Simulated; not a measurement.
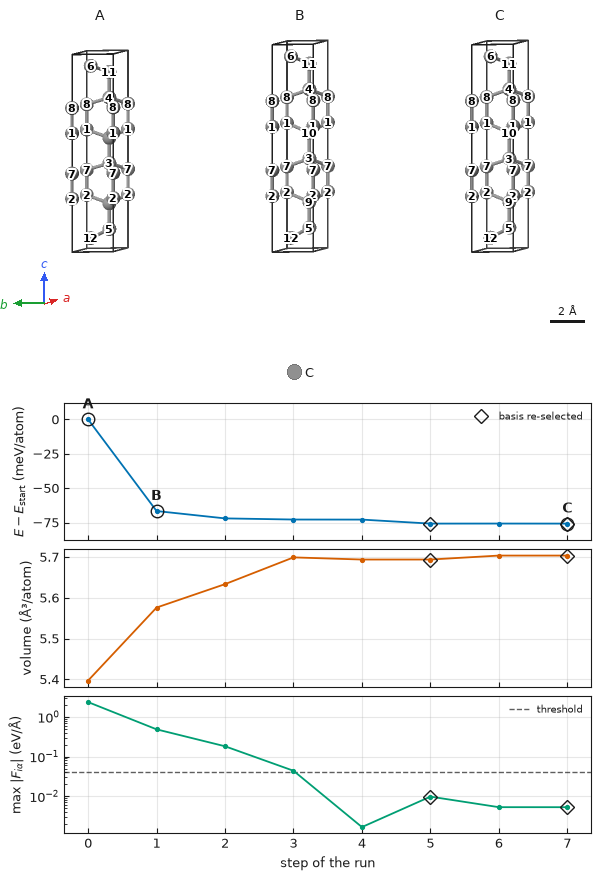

Frames of a relaxation of crystalline C (a generated structure, set up in P-6m2) (coarse preliminary run), marked on the history of the run. A ball-and-stick model of the cell of the calculation, seen from a free direction.

Level of theory: DFT PBE, scalar-relativistic, plane waves, PAW.

Input file:
```yaml
crystal:
  lattice:
    - [2.50724918, 0.0, 0.0]
    - [-1.25362459, 2.17134148, 0.0]
    - [0.0, 0.0, 11.89623997]
  atoms:
    - { symbol: C, position: [0.0, 0.0, 0.60180376] }
    - { symbol: C, position: [0.0, 0.0, 0.27060211] }
    - { symbol: C, position: [0.66666667, 0.33333333, 0.43602861] }
    - { symbol: C, position: [0.66666667, 0.33333333, 0.76769925] }
    - { symbol: C, position: [0.66666667, 0.33333333, 0.10237188] }
    - { symbol: C, position: [0.33333333, 0.66666667, 0.9359094] }
    - { symbol: C, position: [0.0, 0.0, 0.39819624] }
    - { symbol: C, position: [0.0, 0.0, 0.72939789] }
    - { symbol: C, position: [0.66666667, 0.33333333, 0.23230075] }
    - { symbol: C, position: [0.66666667, 0.33333333, 0.56397139] }
    - { symbol: C, position: [0.66666667, 0.33333333, 0.89762812] }
    - { symbol: C, position: [0.33333333, 0.66666667, 0.0640906] }
basis:
  ecutwfc: 420
kpoints:
  mp_grid: { grid: [6, 6, 2] }
hamiltonian:
  xc: pbe
scf:
  occupations: { method: gaussian, width: 0.1 }
  lower_state_search: "off"
output:
  forces: true
  stress: true
  eigenvalues: true
relax:
  adjacent_minimum: "off"
  f_tol: 0.04
  max_steps: 70
  cell: { stress_tol: 0.4 }
```

Command:
```bash
dft run input.yaml --threads 1 --pin off --max-ram 2560MiB --backend cpu --events-out ev --progress --plain --runs-dir out
```

What happens along the run?

Over 5 accepted moves (7 points after the start) the energy falls by 75.8 meV per atom. Largest force component: 2.4 eV/Å at the start, 0.0053 eV/Å at the end. Pressure: 27.69 GPa at the start and 0.01 GPa at the end. At 2 points the geometry stayed and the basis and grid were re-selected for the new cell (energy shift of 2.9 meV per atom at most each time). The largest moves relative to the cell, 0.052 Å, are those of C4 and C9. C4 goes along +c. The volume changes by +5.7 %, with a = b 2.507 → 2.516 Å (+0.4 %), c 11.896 → 12.484 Å (+4.9 %). Some distances before and after: C1–C8 1.518 → 1.567 Å, C1–C10 1.516 → 1.544 Å. Bond angles that change, for instance: C8–C1–C10 107.3° → 109.8°, C10–C1–C10 111.6° → 109.1°, C12–C5–C12 111.4° → 109.3°. The space group stays P-6m2 (No. 187). The run took 20 s on 1 thread of Arm Neoverse V2, with other jobs on the host, peak memory 0.29 GiB. Energy changes below include the shifts from bases selected anew. From step 0 to 1: C atoms move most (0.05 Å), volume +3.3 %, energy −66.7 meV per atom. From step 1 to 7: C atoms move most (0.02 Å), volume +2.3 %, energy −9.1 meV per atom.
